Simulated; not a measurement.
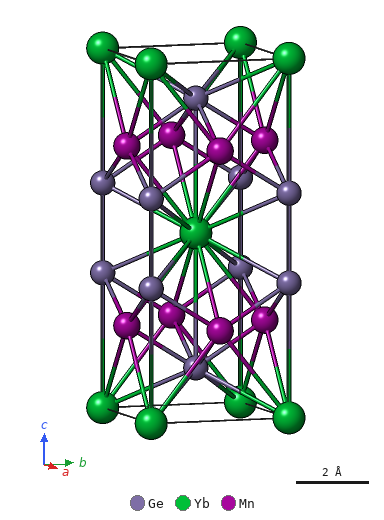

This ball-and-stick model is shown slightly off an axis. The frame is the conventional unit cell; atoms at its boundary are shown with their periodic copies. Cell: a = 4.07 Å, b = 4.07 Å, c = 10.07 Å, α = 90.00°, β = 90.00°, γ = 90.00°.

Where the cell comes from: a generated cell, made by putting these elements into a known structure type (the compound may or may not exist in this form). No relaxation was applied. A calculation with the program used it as input.

**What can be read from this drawing?**

The formula is YbMn₂Ge₂. Space group: I4/mmm (No. 139). Lattice: body-centred tetragonal. Its structure type: ThCr₂Si₂ type. Counting shared atoms by their share gives 2 Yb, 4 Mn, 4 Ge, or 10 atoms. The coordination shell of Ge holds five Yb, four Mn and one Ge (about 3.1 to 3.8 Å to Yb, 2.4 Å to Mn, 2.5 Å to Ge). Around each Yb lie ten Ge and eight Mn (about 3.1 to 3.8 Å to Ge, 3.2 Å to Mn). Some metal-metal contacts may not be counted. The bonds build a three-dimensional framework.

Run with an electronic-structure code, DFT, PAW plane waves, r2SCAN and these settings: a kinetic-energy cutoff of 500 eV, k-points about 0.33 Å⁻¹ apart, Fermi-Dirac smearing of 0.1 eV, collinear spins.

**Which atoms carry magnetic moments in this run, and how do they order?**

The state reached is antiferromagnetic. Sizes: Mn 3.2 μB; net moment 0.0 μB in the run's cell of 10 atoms.

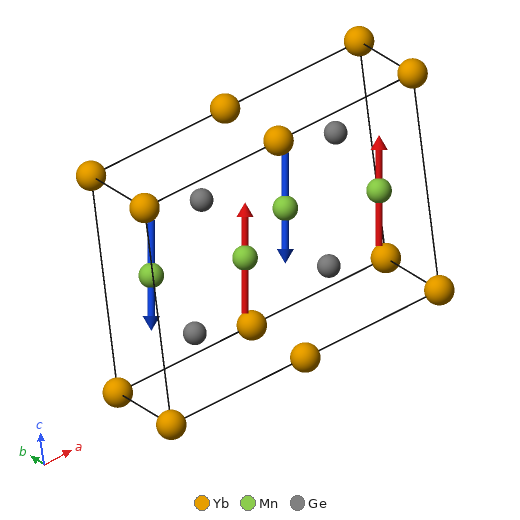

Site moments above 0.25 μB as arrows, small induced ones on non-metal atoms left out (red along the largest or up, blue against, purple across). The run's cell of 10 atoms is drawn, so axes and origin can differ from the first picture.

**Is the electronic structure metallic or gapped?**

No gap: in this calculation bands cross the Fermi level.

**Give the Bader charge of each element.**

Yb +1.44 e; Mn +0.34 e; Ge -1.06 e.

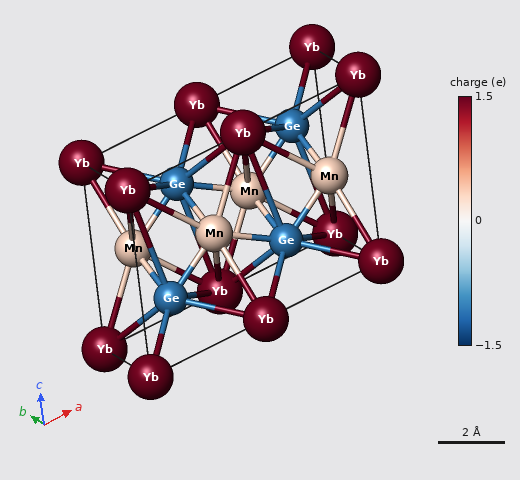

The atoms coloured by those charges. The run's cell of 10 atoms is drawn, so axes and origin can differ from the first picture.

**Is the structure relaxed at this level of theory?**

No. The largest force is 1.22 eV/Å, on Ge. The pressure is 9.2 GPa, so the cell would expand.

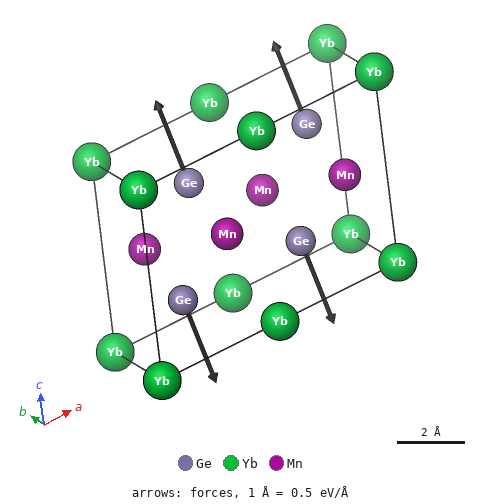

The forces as arrows. The run's cell of 10 atoms is drawn, so axes and origin can differ from the first picture.

Timing: the run behind this (10 atoms in its input) took 7.8 min (wall time) on 2 threads (processor not recorded). The program was a development build.
